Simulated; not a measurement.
Run report: Al16HO, molecular dynamics (part 3 of 3)

The same run, continued: Al16HO (slab, 18 atoms in the cell); DFT PBE, scalar-relativistic, plane waves, PAW, PAW set soft_1, no spin polarisation; cutoff 420 eV, 2×2×1 k-mesh, Fermi–Dirac smearing of 0.15 eV. One setting was made poor on purpose. The input holds or restrains some coordinates. It belongs to a series of runs on one base structure; here: dynamics from the start.

Geometry of the input (Å; fractional positions):
```
5.7276  0.0000  0.0000
2.8638  4.9602  0.0000
0.0000  0.0000  18.0148
Al 0.0000  0.0000  0.0555
Al 0.5000  0.0000  0.0555
Al -0.0000  0.5000  0.0555
Al 0.5000  0.5000  0.0555
Al 0.1674  0.1677  0.1860
Al 0.6636  0.1682  0.1859
Al 0.1675  0.6648  0.1860
Al 0.6654  0.6673  0.1875
Al -0.1641  0.3268  0.3067
Al 0.3327  0.3336  0.3062
Al -0.1640  0.8373  0.3067
Al 0.3258  0.8371  0.3073
Al -0.0060  0.0031  0.4890
Al 0.4964  0.0014  0.4447
Al -0.0019  0.5010  0.4435
Al 0.4963  0.5023  0.4447
O  -0.0353  0.0173  0.5849
H  0.1169  -0.0575  0.6184
```

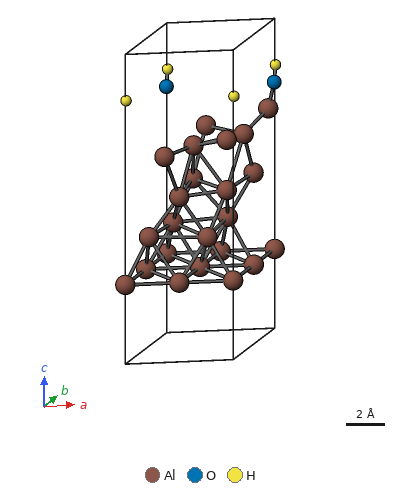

*The geometry at step 120 of the log (ball-and-stick view of the cell of the calculation, with the vacuum cut short, seen slightly off an axis).*

```
SCF converged after 7 iterations
Free energy (F): -9178.512085 eV
Harris-Foulkes:  -9178.512085 eV  (|F-HF|=2.00e-9)
Internal energy: -9177.892986 eV  (E = F + TS)
E sigma→0 (E₀):  -9178.202536 eV
Entropy (-TS):   -0.619099 eV (-34.394 meV/atom)
Fermi energy:    2.472746 eV
--- Per-component energies (eV) ---
  E_band       = -132.673001
  E_kinetic    = 530.399266
  E_local      = -4595.970367  (includes V_loc(G=0)·N_el)
  E_nonlocal   = 217.035047
  E_hartree    = 2186.616069
  E_xc         = -673.928313
  E_vxc        = -556.375517  (∫ρ·V_xc dr)
  E_paw        = -7674.640124  (= ΣΔE_a)
  E_vpaw       = -100.993398  (= ΣTr[D̂ρ^β])
  E_aug_tail   = -0.000250  (compensation charges beyond the density's cutoff)
  E_ewald      = 832.595687
  E_smearing   = -0.619099  (= −TS)
  E_closure    = -0.000000  (closes the sum)
  Σ components = -9178.512085   (vs F -9178.512085, Δ=0.00e0)
--- Forces (eV/Å), atoms counted from 1 ---
  atom   1  Al    -0.07962702     0.04465892    -0.20339951
  atom   2  Al     0.11352180     0.13785846    -0.41816736
  atom   3  Al    -0.07270897    -0.07651148    -0.00802451
  atom   4  Al     0.11509977    -0.08697959    -0.01083939
  atom   5  Al    -0.08252967     0.63965762     0.40787997
  atom   6  Al    -0.01321993     0.29888428    -0.26339177
  atom   7  Al    -0.09003982    -0.46182037    -0.00854836
  atom   8  Al     0.21470973    -1.01523407     0.46151846
  atom   9  Al    -0.32960704     0.22512985    -0.40053673
  atom  10  Al     0.67504593     1.37683328     0.15596721
  atom  11  Al    -0.03175215     0.04420395     0.06765355
  atom  12  Al    -0.62488508    -1.33251927    -0.17664217
  atom  13  Al    -0.33239487     0.10431745    -0.97757189
  atom  14  Al     0.45127381    -0.37092333     0.37923559
  atom  15  Al     0.06143000     0.31920368    -0.05885857
  atom  16  Al     0.05696180     0.20418213     0.18003186
  atom  17  O     -0.38617710    -0.32491468     0.93793135
  atom  18  H      0.35490353     0.27395981    -0.06421106
  max |Σ_I F_I| component: 2.67e-5 eV/Å
--- MD trajectory: 200 steps, t = 0.0 → 100.0 fs ---
  final state: T = 696.8 K   F+E_penalty+E_count = -9178.51208521 eV   E_kin = 1.261012 eV
  conserved energy: peak-to-peak 3.220e-4 eV (1.789e-5 eV/atom) over 100.0 fs
```

## Trajectory as extended XYZ (Å, eV, eV/Å), 6 of the 201 frames kept, from step=0 to step=200
```
18
Lattice="5.7276 0.0000 0.0000 2.8638 4.9602 0.0000 0.0000 0.0000 18.0148" Properties=species:S:1:pos:R:3:forces:R:3 step=0 time_fs=0.0 energy=-9179.83272 temperature=750.0
Al    0.0000    0.0000    1.0000    0.0025  -0.0009   0.0627
Al    2.8638    0.0000    1.0000   -0.0067   0.0042  -0.0234
Al    1.4319    2.4801    1.0000    0.0037  -0.0026  -0.0113
Al    4.2957    2.4801    1.0000   -0.0065   0.0035  -0.0236
Al    1.4392    0.8317    3.3504    0.0010   0.0001  -0.0039
Al    4.2824    0.8344    3.3487    0.0000  -0.0002   0.0032
Al    2.8633    3.2977    3.3502    0.0000  -0.0003  -0.0032
Al    5.7222    3.3101    3.3778    0.0006  -0.0004   0.0015
Al   -0.0040    1.6209    5.5248   -0.0052   0.0027   0.0120
Al    2.8610    1.6548    5.5158    0.0087  -0.0047   0.0009
Al    1.4584    4.1533    5.5245   -0.0053   0.0030   0.0125
Al    4.2635    4.1521    5.5367    0.0009  -0.0006  -0.0193
Al   -0.0256    0.0155    8.8084    0.0110  -0.0072   0.0230
Al    2.8469    0.0069    8.0117    0.0045   0.0043  -0.0078
Al    1.4240    2.4850    7.9898   -0.0046   0.0026   0.0038
Al    4.2811    2.4915    8.0119   -0.0007  -0.0058  -0.0085
O    -0.1525    0.0860   10.5368   -0.0180   0.0106  -0.0057
H     0.5048   -0.2850   11.1408    0.0144  -0.0081  -0.0130
18
Lattice="5.7276 0.0000 0.0000 2.8638 4.9602 0.0000 0.0000 0.0000 18.0148" Properties=species:S:1:pos:R:3:forces:R:3 step=40 time_fs=20.0 energy=-9179.19228 temperature=683.8
Al    0.0000    0.0000    1.0000    0.0144   0.0892   0.0358
Al    2.8638    0.0000    1.0000   -0.0076  -0.1011   0.1688
Al    1.4319    2.4801    1.0000   -0.2225  -0.0227  -0.1800
Al    4.2957    2.4801    1.0000    0.2403   0.0579  -0.2740
Al    1.4100    0.9627    3.3914    0.0997  -0.9768  -0.5580
Al    4.3528    0.9380    3.2446   -0.1112  -0.7432   0.3800
Al    2.8800    3.1801    3.2397    0.1368   0.8336   0.8059
Al    5.8380    3.3329    3.5069   -0.4596   0.6724  -1.3545
Al   -0.0546    1.6380    5.4330   -0.0552  -0.5595   0.9232
Al    2.9141    1.5278    5.4116    0.0606   0.1768   0.5208
Al    1.4218    3.9794    5.6088    0.6894   0.5655  -0.2915
Al    4.2636    4.0832    5.5317   -0.4863   0.1658  -0.2291
Al   -0.1462    0.0054    8.7781    0.2828   0.0357   0.1603
Al    2.6665   -0.0030    8.0098   -0.2568   0.2635   0.0036
Al    1.2686    2.6897    8.0255    0.2560  -0.8680   0.0437
Al    4.1901    2.3144    7.9999   -0.0957   0.3654  -0.1621
O    -0.1340   -0.0920   10.5066    0.0025   0.0335   0.1420
H     0.6431   -0.0302   11.0819   -0.0878   0.0118  -0.1347
18
Lattice="5.7276 0.0000 0.0000 2.8638 4.9602 0.0000 0.0000 0.0000 18.0148" Properties=species:S:1:pos:R:3:forces:R:3 step=80 time_fs=40.0 energy=-9178.59274 temperature=826.2
Al    0.0000    0.0000    1.0000    0.0785   0.0485  -0.0630
Al    2.8638    0.0000    1.0000   -0.0154  -0.0656   0.1078
Al    1.4319    2.4801    1.0000   -0.2204  -0.0352  -0.2127
Al    4.2957    2.4801    1.0000    0.2488   0.1057  -0.4686
Al    1.3851    0.9944    3.3657    0.0859  -0.9338  -0.4126
Al    4.4309    0.9665    3.1632   -0.1522  -0.6944   0.5114
Al    2.9225    3.1471    3.2113    0.0789   0.8910   0.7915
Al    5.9232    3.4583    3.4853   -0.6484   0.3093  -0.9816
Al   -0.1250    1.5823    5.4405    0.4007  -0.3066   0.5869
Al    2.9903    1.3807    5.3480   -0.2787   0.0281   0.4637
Al    1.4734    3.8292    5.6751    0.5174   0.5596  -0.4792
Al    4.1947    4.0161    5.4907   -0.1690   0.2835  -0.1971
Al   -0.2625   -0.0110    8.7186    0.3261  -0.3522   1.9330
Al    2.3846    0.0224    8.0065   -0.1674   0.2098  -0.1064
Al    1.0945    2.8296    8.0824    0.0888  -1.3369   0.2037
Al    4.0523    2.1373    7.9587   -0.1112   0.8495  -0.2084
O    -0.1181   -0.3070   10.5542    0.1048   0.6173  -1.7095
H     0.5825    0.2986   10.8668   -0.1671  -0.1776   0.2410
18
Lattice="5.7276 0.0000 0.0000 2.8638 4.9602 0.0000 0.0000 0.0000 18.0148" Properties=species:S:1:pos:R:3:forces:R:3 step=120 time_fs=60.0 energy=-9178.63557 temperature=727.7
Al    0.0000    0.0000    1.0000    0.1056  -0.0853  -0.2333
Al    2.8638    0.0000    1.0000   -0.0278   0.0961  -0.2298
Al    1.4319    2.4801    1.0000   -0.0165  -0.0127  -0.0589
Al    4.2957    2.4801    1.0000    0.0750   0.1121  -0.2501
Al    1.3748    0.9089    3.2888    0.2312  -0.0412   0.1396
Al    4.4865    0.9089    3.1506   -0.2876   0.0263   0.5341
Al    2.9716    3.2230    3.2783   -0.3029  -0.0300  -0.2100
Al    5.9254    3.6198    3.3409   -0.4010  -0.6398   0.3335
Al   -0.1411    1.4854    5.5262    0.7379   0.0975  -0.0107
Al    3.0275    1.2367    5.3422   -0.5965  -0.0853   0.0059
Al    1.5840    3.7512    5.6789   -0.5269   0.2405  -0.4423
Al    4.1135    3.9876    5.4263    0.9374   0.3475   0.1640
Al   -0.3508   -0.0527    8.8277   -0.7704   0.5614  -2.2893
Al    2.0878    0.0737    7.9856    0.5642  -0.0874  -0.3751
Al    0.9315    2.8021    8.1617   -0.0932  -0.6894  -0.0398
Al    3.9015    2.0658    7.8922    0.0429   0.6562  -0.0067
O    -0.0806   -0.4277   10.3914    0.3425  -0.4344   2.9297
H     0.0568    0.1249   11.1697   -0.0139  -0.0319   0.0392
18
Lattice="5.7276 0.0000 0.0000 2.8638 4.9602 0.0000 0.0000 0.0000 18.0148" Properties=species:S:1:pos:R:3:forces:R:3 step=160 time_fs=80.0 energy=-9178.34341 temperature=784.1
Al    0.0000    0.0000    1.0000    0.0168  -0.0803  -0.2927
Al    2.8638    0.0000    1.0000    0.0071   0.2811  -0.6428
Al    1.4319    2.4801    1.0000    0.0499  -0.0409   0.0475
Al    4.2957    2.4801    1.0000    0.0142   0.0203  -0.0173
Al    1.3945    0.8094    3.2228    0.0959   0.7725   0.3766
Al    4.5061    0.8485    3.2149   -0.1779   0.5747   0.2708
Al    2.9800    3.3032    3.3221   -0.5186  -0.7478  -0.8704
Al    5.8679    3.6971    3.2282   -0.0146  -1.4347   1.0455
Al   -0.0589    1.3934    5.6212    0.1839   0.2729  -0.2763
Al    2.9885    1.0770    5.3427   -0.0612   0.3730  -0.0769
Al    1.6328    3.7063    5.6195   -0.8214   0.0435  -0.1156
Al    4.1567    4.0032    5.3825    1.0368  -0.1775   0.4146
Al   -0.5195   -0.0703    8.8335   -0.0608  -0.6370   1.9591
Al    1.8515    0.1157    7.9126    0.9494  -0.3505  -0.2617
Al    0.7465    2.6675    8.2435   -0.0376   0.0728  -0.1395
Al    3.7434    2.0915    7.8183    0.0362   0.4673   0.1324
O    -0.0034   -0.5582   10.5811   -0.9839   0.6420  -1.3948
H    -0.7172   -0.4523   11.2425    0.2858  -0.0515  -0.1583
18
Lattice="5.7276 0.0000 0.0000 2.8638 4.9602 0.0000 0.0000 0.0000 18.0148" Properties=species:S:1:pos:R:3:forces:R:3 step=200 time_fs=100.0 energy=-9178.51209 temperature=696.8
Al    0.0000    0.0000    1.0000   -0.0796   0.0447  -0.2034
Al    2.8638    0.0000    1.0000    0.1135   0.1379  -0.4182
Al    1.4319    2.4801    1.0000   -0.0727  -0.0765  -0.0080
Al    4.2957    2.4801    1.0000    0.1151  -0.0870  -0.0108
Al    1.4289    0.8000    3.2034   -0.0825   0.6397   0.4079
Al    4.5018    0.8542    3.3185   -0.0132   0.2989  -0.2634
Al    2.9247    3.2966    3.2671   -0.0900  -0.4618  -0.0085
Al    5.8025    3.5936    3.2394    0.2147  -1.0152   0.4615
Al    0.0565    1.3316    5.6844   -0.3296   0.2251  -0.4005
Al    2.9409    0.9681    5.3358    0.6750   1.3768   0.1560
Al    1.5820    3.6675    5.5373   -0.0318   0.0442   0.0677
Al    4.3248    3.9853    5.3818   -0.6249  -1.3325  -0.1766
Al   -0.7140   -0.1491    9.0287   -0.3324   0.1043  -0.9776
Al    1.7225    0.1140    7.8053    0.4513  -0.3709   0.3792
Al    0.5454    2.5278    8.3128    0.0614   0.3192  -0.0589
Al    3.5821    2.1841    7.7578    0.0570   0.2042   0.1800
O    -0.1130   -0.5920   10.5702   -0.3862  -0.3249   0.9379
H    -0.6809   -1.1933   11.0937    0.3549   0.2740  -0.0642
```

## Key numbers

| quantity | value |
| --- | --- |
| outcome | finished |
| mean temperature over the second half | 750 K |
| trajectory | 200 steps, 100 fs |
| ensemble | nvt_nose_hoover |
| temperature in the input | 750.0 K |
| time step | 0.5 fs |
| electrons treated | 55 |
| potential energy (free energy of the electrons) (last step) | −9178.5121 eV |
| Fermi energy (last step) | 2.473 eV |
| largest force (length of the vector) (last step), held atoms and coordinates included | 1.541 eV/Å |
| wall time | 11 min |
| peak memory | 0.75 GiB |

## Notes

A deliberately poor setting: short tau. The cell holds an odd number of electrons but the run has no spin polarisation. The k-point mesh may be coarse for a cell of this size, so the results may not be converged. So short a trajectory is not equilibrated.

Hardware: one thread of Intel Xeon Platinum 8488C (Sapphire Rapids). The host was shared with other jobs. The program was a development build.
